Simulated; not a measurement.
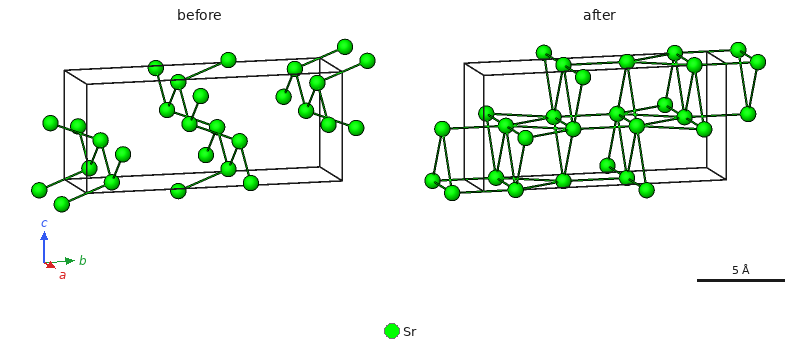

The structure of crystalline Sr (built on the black phosphorus_64 type) (coarse preliminary run) before (left) and after (right) a relaxation, at one scale.

A ball-and-stick model of the conventional cell (2 times the calculation's cell), seen slightly off an axis. Lengths and directions refer to the drawn axes.

Case: black phosphorus type (Cmce, No. 64).

These are results of DFT PBEsol, scalar-relativistic, plane waves, PAW, not measurements.

Input file:
```yaml
crystal:
  lattice:
    - [2.4234786168, -7.6877720472, 0.0]
    - [2.4234786168, 7.6877720472, 0.0]
    - [0.0, 0.0, 6.4137983937]
  atoms:
    - { symbol: Sr, position: [0.098, 0.902, 0.91] }
    - { symbol: Sr, position: [0.598, 0.402, 0.59] }
    - { symbol: Sr, position: [0.902, 0.098, 0.09] }
    - { symbol: Sr, position: [0.402, 0.598, 0.41] }
basis:
  ecutwfc: 420
kpoints:
  mp_grid: { grid: [4, 4, 4] }
hamiltonian:
  xc: pbesol
scf:
  occupations: { method: gaussian, width: 0.1 }
  lower_state_search: "off"
output:
  forces: true
  stress: true
  eigenvalues: true
relax:
  adjacent_minimum: "off"
  f_tol: 0.04
  max_steps: 70
  cell: { stress_tol: 0.4 }
```

Question: Summarise the run.

Answer: The largest moves relative to the cell, 0.78 Å, are those of Sr1, Sr2, Sr3 and Sr4. Sr4 goes along [0 1 3]. The drawn cell changes as follows: a 4.847 → 4.228 Å (−12.8 %), b 15.376 → 14.573 Å (−5.2 %), c 6.414 → 6.829 Å (+6.5 %); the volume changes by −12.0 %. Among the contacts that change: Sr1–Sr3 5.390 → 4.057 Å, Sr1–Sr2 4.989 → 4.016 Å, Sr1–Sr2 (another image) 3.176 → 4.016 Å, Sr1–Sr1 4.847 → 4.228 Å. New near contacts form: Sr1–Sr2 (4.99 → 4.02 Å), Sr1–Sr3 (5.39 → 4.06 Å), Sr2–Sr4 (5.39 → 4.06 Å), Sr3–Sr4 (4.99 → 4.02 Å). Among the angles between lasting bonds that change: Sr2–Sr1–Sr2 99.5° → 63.5°, Sr2–Sr1–Sr3 103.4° → 90.0°. The space group (tolerance 0.01 Å) goes from Cmce (No. 64) to Fmmm (No. 69). After 6 accepted moves (7 points after the start) the energy has fallen by 1004 meV per atom. The largest force component goes from 1.7 to 0.011 eV/Å. The pressure goes from 1.28 to 0.00 GPa. The SCF was repeated once at an unchanged geometry on a basis and grid sized afresh for the cell, which shifted the energy by less than 0.05 meV per atom at most. The run took of the order of 22 core-seconds on a shared host.
